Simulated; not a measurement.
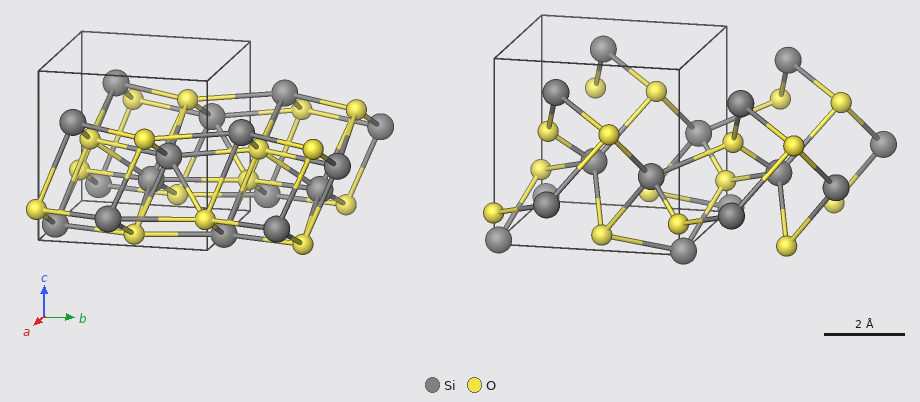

Two geometries of crystalline SiO (built on the FeSi (B20)_198 type) (coarse preliminary run), drawn at one scale. One is the start of a relaxation, the other its converged end. The picture is a ball-and-stick view of the cell of the calculation, repeated 2 × 2 × 1 with one cell outlined, seen slightly off an axis.

All numbers below come from DFT PBE, scalar-relativistic, plane waves, PAW. Set-up: plane-wave cutoff 420 eV; k-point mesh 4 × 4 × 4; occupations gaussian; smearing width 0.1 eV; no spin polarisation; cell and atoms relaxed; force threshold 0.04 eV/Å; at most 70 steps.

Which geometry has the lower energy?

The right one is the relaxed one. Case: FeSi (B20) type (P2_13, No. 198). The largest moves relative to the cell, 0.85 Å, are those of Si atoms. Largest moves by element: Si 0.85 Å, O 0.09 Å. The volume changes by +31.6 %, with a = b = c 4.358 → 4.776 Å (+9.6 %). Near-neighbour distances that change, for instance: O–Si 2.453 → 3.425 Å, O–Si 2.185 → 1.633 Å, Si–Si 2.671 → 3.189 Å, O–Si 2.280 → 2.353 Å. The space group stays P2_13 (No. 198). The energy falls by 859 meV per atom in 12 accepted moves (14 points after the start). The largest force component goes from 0.55 to 0.0075 eV/Å. The pressure goes from 2.64 to 0.18 GPa. The SCF was repeated twice at an unchanged geometry on a basis and grid sized afresh for the cell, which shifted the energy by 23.3 meV per atom at most. The run took 18 s on 1 thread of Intel(R) Xeon(R) 6975P-C (Granite Rapids) (shared host), peak memory 0.36 GiB.
